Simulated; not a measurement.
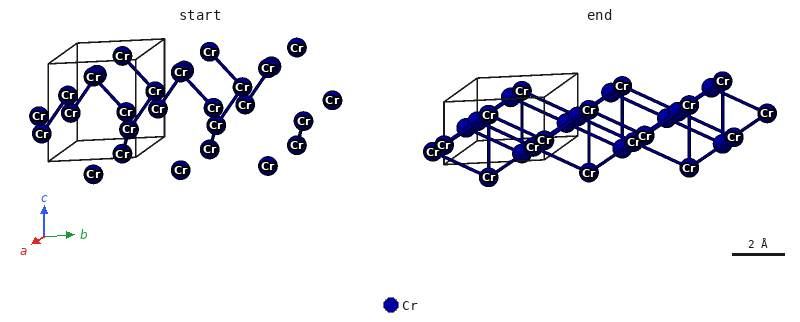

The structure of solid Cr (built on the trigonal selenium_152 type) (coarse preliminary run) before (left) and after (right) a relaxation, at one scale.

The picture is a ball-and-stick view of the cell of the calculation, repeated 2 × 3 × 1 with one cell outlined, seen slightly off an axis.

Case: trigonal selenium type (P3_121, No. 152).

Computed with DFT r2SCAN, scalar-relativistic, plane waves, PAW.

The input:
```yaml
crystal:
  lattice:
    - [3.4412579625, 0.0, 0.0]
    - [-1.7206289813, 2.9802168165, 0.0]
    - [0.0, 0.0, 3.9042223541]
  atoms:
    - { symbol: Cr, position: [0.2254, 0.0, 0.3333333333] }
    - { symbol: Cr, position: [0.0, 0.2254, 0.6666666667] }
    - { symbol: Cr, position: [0.7746, 0.7746, 0.0] }
basis:
  ecutwfc: 500
kpoints:
  mp_grid: { grid: [6, 6, 4] }
hamiltonian:
  xc: r2scan
scf:
  occupations: { method: gaussian, width: 0.1 }
  lower_state_search: "off"
output:
  forces: true
  stress: true
  eigenvalues: true
relax:
  adjacent_minimum: "off"
  f_tol: 0.04
  max_steps: 70
  cell: { stress_tol: 0.4 }
```

Describe what moved and what it gained.

The largest moves relative to the cell, 0.43 Å, are those of Cr1, Cr2 and Cr3. Cr1 goes along +a. The drawn cell changes as follows: a = b 3.441 → 3.957 Å (+15.0 %), c 3.904 → 2.505 Å (−35.8 %); the volume changes by −15.2 %. Among the contacts that change: Cr1–Cr1 3.904 → 2.505 Å, Cr1–Cr2 1.870 → 2.432 Å, Cr1–Cr2 (another image) 2.708 → 2.432 Å. Bond angles that change, for instance: Cr2–Cr1–Cr3 103.1° → 71.1°. The space group (tolerance 0.01 Å) goes from P3_121 (No. 152) to R-3m (No. 166). Over 10 accepted moves (12 points after the start) the energy falls by 5.329 eV per cell of the calculation. The largest force component goes from 4.3 to under 0.0001 eV/Å. Pressure: 14.45 GPa at the start and −0.05 GPa at the end. The line search rejected the trial step at point 9 of the run, counted from 0. The SCF was repeated once at an unchanged geometry on a basis and grid sized afresh for the cell, which shifted the energy by 4.3 meV per cell of the calculation at most. The run took roughly 90 core-seconds on a shared host.

Limits of the set-up: the k-point mesh may be coarse for a cell with partly filled bands.
